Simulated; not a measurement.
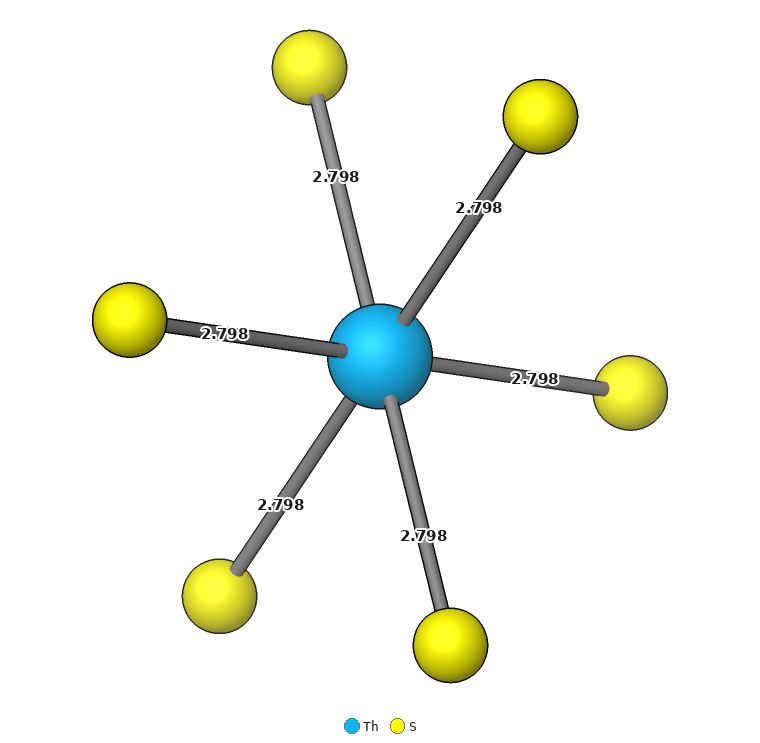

The surroundings of site Th1 (at 0.000, 0.000, 0.000) in ThS$_{2}$ (R-3m, No. 166), with bond lengths in Å.

Origin of the cell: coordinates from a relaxation at fixed volume with the program, DFT PBE, scalar-relativistic, plane waves, PAW; the starting structure was generated, so it need not be a known form of this composition.

```
CELL_PARAMETERS angstrom
4.24658 0.00000 0.00000
-2.12329 3.67765 0.00000
0.00000 0.00000 19.87407
ATOMIC_POSITIONS crystal
Th 0.00000 0.00000 0.00000
S 0.33333 0.66667 0.93217
S 0.00000 0.00000 0.73449
Th 0.66667 0.33333 0.33333
S 0.00000 0.00000 0.26551
S 0.66667 0.33333 0.06783
Th 0.33333 0.66667 0.66667
S 0.66667 0.33333 0.59884
S 0.33333 0.66667 0.40116
```

Bond valence s = exp((R0 − d)/b), R0 fitted to published crystal structures with b = 0.37 Å; R0 in Å: Th4+–S 2.639.

> Calculate the bond-valence sum of Th1 from the bonds drawn.

6 × 0.651 = 3.90 v.u., against a formal valence of 4: a close match.

> And over the whole structure?

| site | x, y, z | formal valence | bond-valence sum | difference |
| --- | --- | --- | --- | --- |
| Th1 | 0.000, 0.000, 0.000 | +4 | 3.91 | -0.09 |
| S1 | 0.333, 0.667, 0.932 | −2 | 1.95 | -0.05 |

These sums include all anions within 5 Å. The global instability index (root mean square of the differences over all atoms) is 0.07 v.u.: little strain. Cells relaxed with PBE tend to have slightly long bonds, which would lower such sums; a cell held at other lengths needn't follow.

Timing: a run of the PBE fixed-volume relaxation behind this (3 atoms in its input) needed 8.8 s of wall time on 2 threads of Arm Neoverse N1, with a peak memory of 0.42 GiB. The command was `dft run input.yaml --threads 2 --pin off --max-ram 3072MiB --backend cpu --events-out ev --progress --plain --runs-dir out`. The host was shared with other jobs. The program was a development build.
